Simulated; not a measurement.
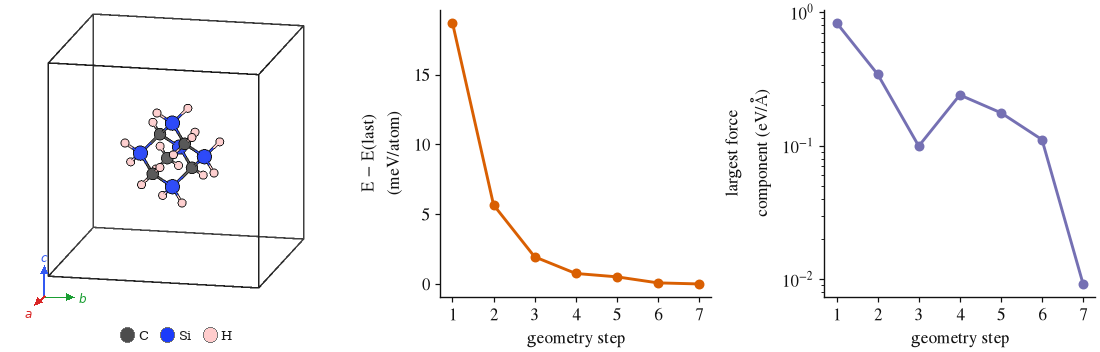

Beside the plot: the structure at the start.

History of a geometry optimisation. The run: Si₅H₁₈C₅ (28 atoms in the cell), by the program, DFT PBE, scalar-relativistic, plane waves, PAW; cutoff 420 eV, 1×1×1 k-mesh, Gaussian smearing of 0.05 eV. Only the atoms move.

The optimisation met its thresholds at geometry 7, counting the start as the first. The energy fell by about 19 meV/atom from the first step to the last. The largest force component goes from about 0.83 eV/Å at the start to 9 × 10⁻³ eV/Å at the end.

The PBE relaxation behind this (28 atoms in its input) took 33 s on 4 threads of Arm Neoverse V2, with a peak memory of 1.6 GiB. The host was shared with other jobs. The program was a development build.
